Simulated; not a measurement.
## Run report: Cs4PbBr6, field-gradient calculation (part 1 of 2)

- system: Cs4PbBr6 (22 atoms in the cell)
- method: DFT, PBE, plane waves, PAW, no spin polarisation

Some settings of this run were made unusual or wrong on purpose. Figures and captions count atoms from 1; the log counts them from 0 in places.

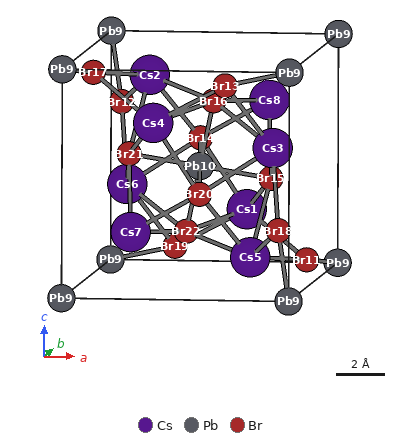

Figure 1. The structure as given in the input (ball-and-stick view of the cell of the calculation, seen slightly off an axis; atoms are numbered from 1 in the order of the input).

## The input
```yaml
crystal:
  lattice:
    - [6.8611, 3.9612579319, 5.7663333333]
    - [-6.8611, 3.9612579319, 5.7663333333]
    - [0.0, -7.9225158639, 5.7663333333]
  atoms:
    - { symbol: Cs, position: [0.6262806574, 0.8737193426, 0.25] }
    - { symbol: Cs, position: [0.25, 0.6262806574, 0.8737193426] }
    - { symbol: Cs, position: [0.8737193426, 0.25, 0.6262806574] }
    - { symbol: Cs, position: [0.3737193426, 0.1262806574, 0.75] }
    - { symbol: Cs, position: [0.75, 0.3737193426, 0.1262806574] }
    - { symbol: Cs, position: [0.1262806574, 0.75, 0.3737193426] }
    - { symbol: Cs, position: [0.25, 0.25, 0.25] }
    - { symbol: Cs, position: [0.75, 0.75, 0.75] }
    - { symbol: Pb, position: [0.0, 0.0, 0.0] }
    - { symbol: Pb, position: [0.5, 0.5, 0.5] }
    - { symbol: Br, position: [0.9275301968, 0.703379545, 0.0620153183] }
    - { symbol: Br, position: [0.0620153183, 0.9275301968, 0.703379545] }
    - { symbol: Br, position: [0.703379545, 0.0620153183, 0.9275301968] }
    - { symbol: Br, position: [0.4379846817, 0.796620455, 0.5724698032] }
    - { symbol: Br, position: [0.796620455, 0.5724698032, 0.4379846817] }
    - { symbol: Br, position: [0.5724698032, 0.4379846817, 0.796620455] }
    - { symbol: Br, position: [0.0724698032, 0.296620455, 0.9379846817] }
    - { symbol: Br, position: [0.9379846817, 0.0724698032, 0.296620455] }
    - { symbol: Br, position: [0.296620455, 0.9379846817, 0.0724698032] }
    - { symbol: Br, position: [0.5620153183, 0.203379545, 0.4275301968] }
    - { symbol: Br, position: [0.203379545, 0.4275301968, 0.5620153183] }
    - { symbol: Br, position: [0.4275301968, 0.5620153183, 0.203379545] }
kpoints:
  mp_grid: { grid: [3, 3, 3] }
scf:
  occupations: { method: fermi_dirac, width: 0.02 }
  max_iter: 80
hamiltonian:
  xc: pbe
  pseudopotentials: { kind: paw }
output:
  forces: true
  stress: true
  populations: true
  efg:
    quadrupole_moments_barn: { Cs: -0.00343, Br: 0.2579 }
    contact_densities: true
basis:
  ecutwfc: 30
```

Hardware: 1 thread of Intel Xeon (Granite Rapids), 16 GiB of memory available, shared host.

Command:
```bash
dft run input.yaml --threads 1 --pin off --max-ram 3072MiB --backend cpu --events-out ev --progress --plain --runs-dir out
```

## Output
```
Warning: basis.ecutwfc = 30 eV is below the records' recommended 420 eV, and the density's cutoff is lower with it unless basis.ecutrho_ratio is high enough to keep the records' density cutoff: compare with a run at a higher cutoff
Cs, Pb: output.efg is read without spin–orbit coupling, which moves field gradients at and beside such atoms by some per cent and up to a factor of two; PAW files take it under magnetization.noncollinear and magnetization.spin_orbit
Engine: dft, x86_64-unknown-linux-gnu
Pseudopotentials: kind: paw
Pseudopotential: Cs, paw, valence charge 9, recommended cutoff 420 eV (normal), Cs.paw
Pseudopotential: Pb, paw, valence charge 14, recommended cutoff 420 eV (normal), Pb.paw
Pseudopotential: Br, paw, valence charge 7, recommended cutoff 420 eV (normal), Br.paw
Functional definition: PBE
  parameter kappa = 0.804
  parameter beta = 0.06672455060314922
  exchange = pbe_x(kappa = kappa, mu = beta*pi^2/3)
  correlation = pbe_c(beta = beta)
Crystal: 22 atoms, lattice volume = 940.325 Å³
Basis set: ecut = 30 eV, 353 PW (Γ), exchange–correlation on 36×36×36 points (8 copies of the dense FFT grid, shifted against one another)
Bands: 114, of which v1, the nominal top of the filled ones, is band 92 counted from 1 (91 counted from 0)
Symmetry: 12 space group operations
Space group: R-3c (ITA 167), of the structure as read, at distance tolerance 9.8e-5 Å
k-points: 6 of 27
Non-local potential: Cs, projectors of the file, l = 0: 3, l = 1: 2, l = 2: 2, l = 3: 2
Non-local potential: Pb, projectors of the file, l = 0: 2, l = 1: 2, l = 2: 2, l = 3: 2
Non-local potential: Br, projectors of the file, l = 0: 2, l = 1: 2, l = 2: 2
PAW form: soft (Blöchl's): semilocal exchange-correlation on the pseudo side does not see the compensation charge
PAW one-centre angular grid: Cs, 194 points (default); XC on 64 Gauss nodes
PAW one-centre angular grid: Pb, 590 points (default); XC on 64 Gauss nodes
PAW one-centre angular grid: Br, 110 points (default); XC on 64 Gauss nodes
Initial density: superposition of atomic densities (neutral atoms: chi_scale 0, normalization atom), corrected by the library's trained network
Initial wavefunctions: pseudopotential atomic-orbital guess
Functional: x = pbe(κ = 0.804, μ = 0.2195149727645171), c = pbe(β = 0.06672455060314922)
SCF iter   1: F=—  HF=-101482.082859 eV  |F-HF|=—  |Δ(HF+E_count)|=         —  Δρ=3.13e-1  dr2=1.91e3  ethr=1.77e-3  ⟨swp⟩=1.0  Hψ=2099  notcnv=0
preconditioner: auto → LDOS  [metal: Δε(μ)=0.024 eV  Ē_g=8.126 eV  σ=0.020 eV  W_gap=0.28  n_scr=146 (ndim 8)  ℏωp=15.7 eV  f_vac=0.163  D(μ)=32.48/eV (n_scr^D=250)  β→1.0]
SCF iter   2: F=—  HF=-100831.829157 eV  |F-HF|=—  |Δ(HF+E_count)|=    6.50e2  Δρ=8.79e-2  dr2=1.33e2  ethr=1.77e-3  ⟨swp⟩=17.8  Hψ=6865  notcnv=0  defer=59
SCF iter   3: F=—  HF=-100740.023644 eV  |F-HF|=—  |Δ(HF+E_count)|=    9.18e1  Δρ=1.92e-2  dr2=1.40e1  ethr=1.77e-3  ⟨swp⟩=5.0  Hψ=1691  notcnv=0  defer=83
SCF iter   4: F=—  HF=-100733.638652 eV  |F-HF|=—  |Δ(HF+E_count)|=    6.38e0  Δρ=5.73e-3  dr2=1.95e0  ethr=1.77e-3  ⟨swp⟩=4.3  Hψ=1426  notcnv=0  defer=83
SCF iter   5: F=—  HF=-100733.173868 eV  |F-HF|=—  |Δ(HF+E_count)|=   4.65e-1  Δρ=2.99e-3  dr2=3.83e-1  ethr=1.06e-3  ⟨swp⟩=3.7  Hψ=1008  notcnv=0  defer=83
SCF iter   6: F=—  HF=-100733.018279 eV  |F-HF|=—  |Δ(HF+E_count)|=   1.56e-1  Δρ=8.82e-4  dr2=4.07e-2  ethr=2.08e-4  ⟨swp⟩=3.8  Hψ=1195  notcnv=0  defer=84
SCF iter   7: F=—  HF=-100733.005970 eV  |F-HF|=—  |Δ(HF+E_count)|=   1.23e-2  Δρ=2.08e-4  dr2=1.16e-3  ethr=2.21e-5  ⟨swp⟩=2.5  Hψ=1074  notcnv=0  defer=83
SCF iter   8: F=—  HF=-100733.005473 eV  |F-HF|=—  |Δ(HF+E_count)|=   4.97e-4  Δρ=2.95e-5  dr2=2.30e-5  ethr=6.31e-7  ⟨swp⟩=2.5  Hψ=1286  notcnv=0  defer=83
SCF iter   9: F=—  HF=-100746.334357 eV  |F-HF|=—  |Δ(HF+E_count)|=    1.33e1  Δρ=2.39e-3  dr2=1.58e-1  ethr=1.25e-8  ⟨swp⟩=7.2  Hψ=2861  notcnv=0  defer=83
SCF iter  10: F=—  HF=-100746.334194 eV  |F-HF|=—  |Δ(HF+E_count)|=   1.63e-4  Δρ=2.39e-3  dr2=1.58e-1  ethr=1.25e-8  ⟨swp⟩=1.0  Hψ=738  notcnv=0  defer=83
SCF iter  11: F=—  HF=-100746.324314 eV  |F-HF|=—  |Δ(HF+E_count)|=   9.88e-3  Δρ=2.14e-3  dr2=1.26e-1  ethr=1.25e-8  ⟨swp⟩=3.7  Hψ=1541  notcnv=0  defer=83
SCF iter  12: F=—  HF=-100746.296903 eV  |F-HF|=—  |Δ(HF+E_count)|=   2.74e-2  Δρ=1.19e-3  dr2=3.88e-2  ethr=1.25e-8  ⟨swp⟩=4.7  Hψ=1939  notcnv=0  defer=83
SCF iter  13: F=—  HF=-100746.293700 eV  |F-HF|=—  |Δ(HF+E_count)|=   3.20e-3  Δρ=1.02e-3  dr2=2.88e-2  ethr=1.25e-8  ⟨swp⟩=3.0  Hψ=1368  notcnv=0  defer=83
SCF iter  14: F=—  HF=-100746.288567 eV  |F-HF|=—  |Δ(HF+E_count)|=   5.13e-3  Δρ=6.83e-4  dr2=1.28e-2  ethr=1.25e-8  ⟨swp⟩=4.0  Hψ=1538  notcnv=0  defer=83
SCF iter  15: F=—  HF=-100746.284691 eV  |F-HF|=—  |Δ(HF+E_count)|=   3.88e-3  Δρ=1.54e-4  dr2=6.38e-4  ethr=1.25e-8  ⟨swp⟩=4.0  Hψ=1757  notcnv=0  defer=83
SCF iter  16: F=—  HF=-100746.285303 eV  |F-HF|=—  |Δ(HF+E_count)|=   6.12e-4  Δρ=3.03e-4  dr2=2.59e-3  ethr=1.25e-8  ⟨swp⟩=4.0  Hψ=1721  notcnv=0  defer=83  recentre
SCF iter  17: F=—  HF=-100746.284487 eV  |F-HF|=—  |Δ(HF+E_count)|=   8.16e-4  Δρ=6.76e-6  dr2=1.93e-6  ethr=1.25e-8  ⟨swp⟩=4.0  Hψ=1487  notcnv=0  defer=83
SCF iter  18: F=—  HF=-100746.284487 eV  |F-HF|=—  |Δ(HF+E_count)|=   5.56e-9  Δρ=4.10e-6  dr2=7.49e-7  ethr=1.05e-9  ⟨swp⟩=2.2  Hψ=918  notcnv=0  defer=83
SCF iter  19: F=-100746.284487 eV  HF=-100746.284487 eV  |F-HF|=7.09e-8  |Δ(HF+E_count)|=   1.60e-8  Δρ=1.26e-6  dr2=8.52e-8  ethr=5.43e-11  ⟨swp⟩=22.8  Hψ=4333  notcnv=0
SCF 1 converged in 19 iterations: F = -100746.284487 eV  dr2 = 8.52e-8
  greatest PAW one-centre occupation: 1.908 electrons in one spin orbital (limit 2), on the Pb atom at site 9 (counted from 0), in its partial waves of l = 1
```

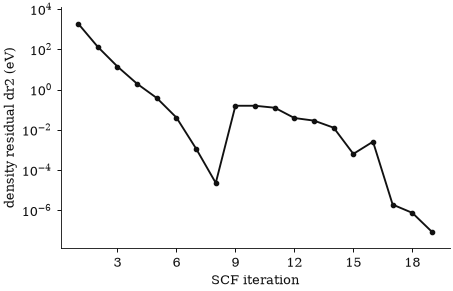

Figure 2. Convergence of the self-consistent field: density residual dr2 against the SCF iteration. The residual falls unevenly and jumps up by a factor of two or more 2 times on the way down.

```
SCF converged after 19 iterations
Free energy (F): -100746.284487 eV
Harris-Foulkes:  -100746.284487 eV  (|F-HF|=7.09e-8)
Internal energy: -100746.263478 eV  (E = F + TS)
E sigma→0 (E₀):  -100746.273982 eV
Entropy (-TS):   -0.021008 eV (-0.955 meV/atom)
Fermi energy:    7.094746 eV
--- Per-component energies (eV) ---
  E_band       = -579.137975
  E_kinetic    = 2063.672812
  E_local      = -4600.809251  (includes V_loc(G=0)·N_el)
  E_nonlocal   = 2106.974773
  E_hartree    = 1239.789157
  E_xc         = -4662.543044
  E_vxc        = -2041.903510  (∫ρ·V_xc dr)
  E_paw        = -88077.709767  (= ΣΔE_a)
  E_vpaw       = -599.666704  (= ΣTr[D̂ρ^β])
  E_aug_tail   = 13.003728  (compensation charges beyond the density's cutoff)
  E_ewald      = -8828.641887
  E_smearing   = -0.021008  (= −TS)
  E_closure    = 0.000000  (closes the sum)
  Σ components = -100746.284487   (vs F -100746.284487, Δ=0.00e0)
--- Forces (eV/Å), atoms counted from 1 ---
  atom   1  Cs     0.29560085     0.00000000     0.00000000
  atom   2  Cs    -0.14780042     0.25599784     0.00000000
  atom   3  Cs    -0.14780042    -0.25599784    -0.00000000
  atom   4  Cs    -0.29560085     0.00000000     0.00000000
  atom   5  Cs     0.14780042    -0.25599784    -0.00000000
  atom   6  Cs     0.14780042     0.25599784     0.00000000
  atom   7  Cs    -0.00000000    -0.00000000     0.00000000
  atom   8  Cs     0.00000000    -0.00000000    -0.00000000
  atom   9  Pb    -0.00000000    -0.00000000     0.00000000
  atom  10  Pb    -0.00000000     0.00000000    -0.00000000
  atom  11  Br    -0.40182087     1.95412452    -0.95909038
  atom  12  Br    -1.49141104    -1.32504934    -0.95909038
  atom  13  Br     1.89323191    -0.62907518    -0.95909038
  atom  14  Br     1.89323191     0.62907518     0.95909038
  atom  15  Br    -0.40182087    -1.95412452     0.95909038
  atom  16  Br    -1.49141104     1.32504934     0.95909038
  atom  17  Br     0.40182087    -1.95412452     0.95909038
  atom  18  Br     1.49141104     1.32504934     0.95909038
  atom  19  Br    -1.89323191     0.62907518     0.95909038
  atom  20  Br    -1.89323191    -0.62907518    -0.95909038
  atom  21  Br     0.40182087     1.95412452    -0.95909038
  atom  22  Br     1.49141104    -1.32504934    -0.95909038
  max |Σ_I F_I| component: 4.44e-16 eV/Å
--- Stress (GPa, compression-positive) ---
      -15.279722       0.000000       0.000000
        0.000000     -15.279722       0.000000
        0.000000       0.000000     -21.819012
  P = ⅓ Tr σ = -17.4595 GPa (-174.595 kbar)
```

The run behind this (22 atoms in its input) took 9.8 s on one thread of Intel Xeon 6975P-C (Granite Rapids). The machine was shared, and the program was a development build.
